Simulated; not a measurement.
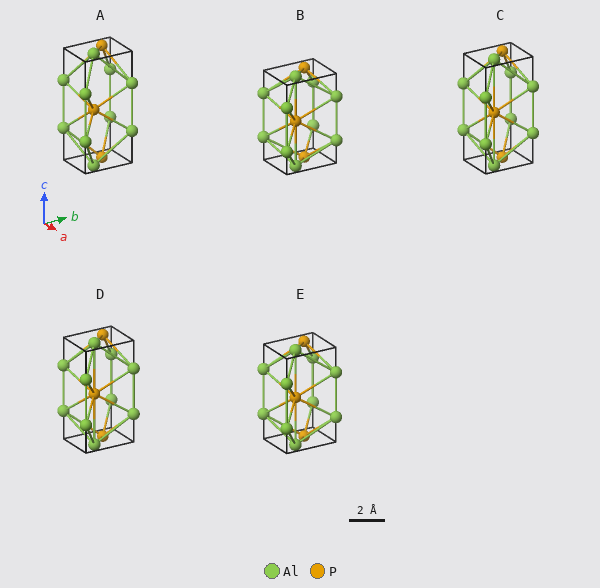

5 geometries from one relaxation of crystalline Al₃P₂ (a generated structure, set up in P-6m2), in shuffled order. Style: ball-and-stick. Shown: the cell of the calculation, slightly off an axis.

All numbers below come from DFT PBE, scalar-relativistic, plane waves, PAW. Settings: plane-wave cutoff 420 eV; k-point mesh 12 × 12 × 8; occupations gaussian; smearing width 0.1 eV; no spin polarisation; cell and atoms relaxed; force threshold 0.01 eV/Å; at most 80 steps.

Put them in the order of the run, from the start to the converged end.

Answer. B, E, D, C, A. They are steps 0, 2, 4, 7, 17, at +57.4 meV per atom, +32.7 meV per atom, +12.6 meV per atom, +6.8 meV per atom relative to the last. The largest moves relative to the cell, 0.21 Å, are those of Al atoms. P stays in place. The volume changes by +10.1 %, with a = b 4.254 → 3.994 Å (−6.1 %), c 5.224 → 6.528 Å (+25.0 %). Near-neighbour distances that change, for instance: Al–Al 2.660 → 3.735 Å, Al–P 2.612 → 3.264 Å, Al–Al 2.564 → 2.793 Å, Al–Al 2.793 → 2.967 Å. Bond angles that change, for instance: Al–P–Al 55.1° → 62.4°, Al–P–Al 100.3° → 95.6°. The space group stays P-6m2 (No. 187). The energy falls by 57.4 meV per atom in 12 accepted moves (17 points after the start). The largest force component goes from 0.29 to 0.001 eV/Å. The pressure goes from 3.25 to 0.00 GPa. The line search rejected the trial steps at points 11, 15 of the run, counted from 0. At 3 points the geometry stayed and the basis and grid were re-selected for the new cell (energy shift of 4.2 meV per atom at most each time).

Time and hardware: the PBE cell relaxation behind this (5 atoms in its input) took 3.8 min on one thread of Intel Xeon Platinum 8488C (Sapphire Rapids), with a peak memory of 0.52 GiB. Launch command: `dft run input.yaml --threads 1 --pin off --max-ram 2560MiB --backend cpu --events-out ev --progress --plain --runs-dir out`. The host was shared, so the time is rough. The program was a development build.
